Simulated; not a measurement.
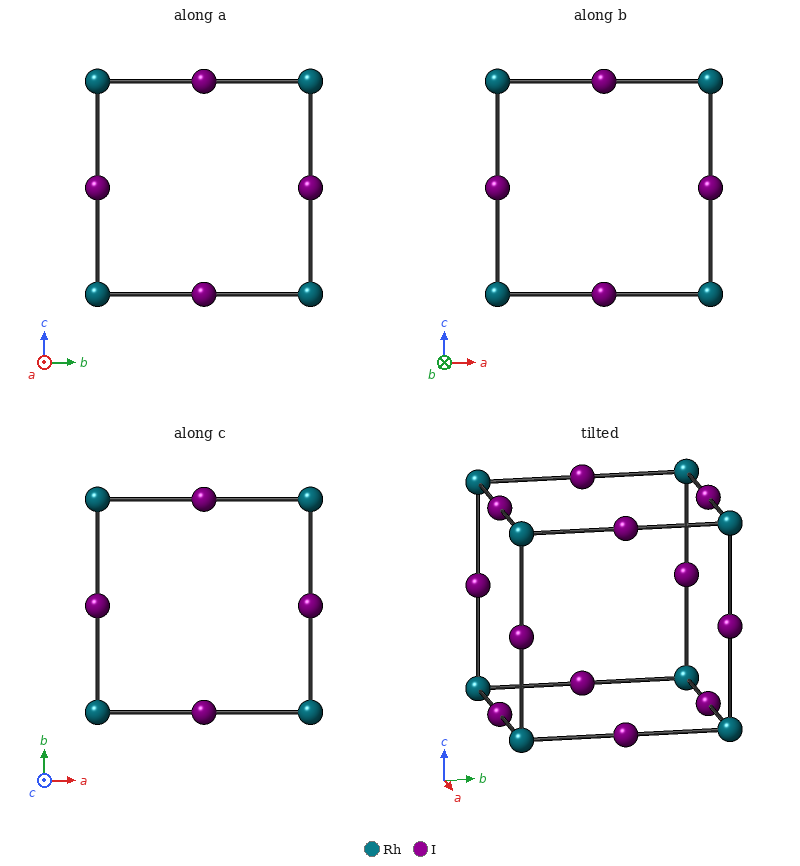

The figure gives a ball-and-stick picture of the atoms, viewed along the a axis, along the b axis, along the c axis and slightly off an axis. Thin lines show the conventional unit cell, with boundary atoms drawn in all their periodic places.

Lattice parameters: a = 5.5243 Å, b = 5.5243 Å, c = 5.5243 Å, α = 90.000°, β = 90.000°, γ = 90.000°.

Record the structure as a CIF with its space group and independent sites.

```cif
data_structure
_symmetry_space_group_name_H-M 'P m -3 m'
_symmetry_Int_Tables_number 221
_cell_length_a 5.5243
_cell_length_b 5.5243
_cell_length_c 5.5243
_cell_angle_alpha 90.000
_cell_angle_beta 90.000
_cell_angle_gamma 90.000
_cell_volume 168.59
loop_
_atom_site_label
_atom_site_type_symbol
_atom_site_symmetry_multiplicity
_atom_site_Wyckoff_symbol
_atom_site_fract_x
_atom_site_fract_y
_atom_site_fract_z
_atom_site_occupancy
Rh1 Rh 1 a 0.0000 0.0000 0.0000 1
I1 I 3 d 0.5000 0.0000 0.0000 1
```

The cell started as a structure type filled with these elements by a generator (whether the compound takes this form wasn't checked). The cell was then strained or its atoms displaced on purpose. A calculation with the program used it as input.

Run time: the PBE single point behind this (4 atoms in its input) needed 4.7 s on 2 threads of Arm Neoverse V2, with a peak memory of 0.45 GiB. Command: `dft run input.yaml --threads 2 --pin off --max-ram 2662MiB --backend cpu --events-out ev --progress --plain --runs-dir out`. The host was shared with other jobs. The program was a development build.
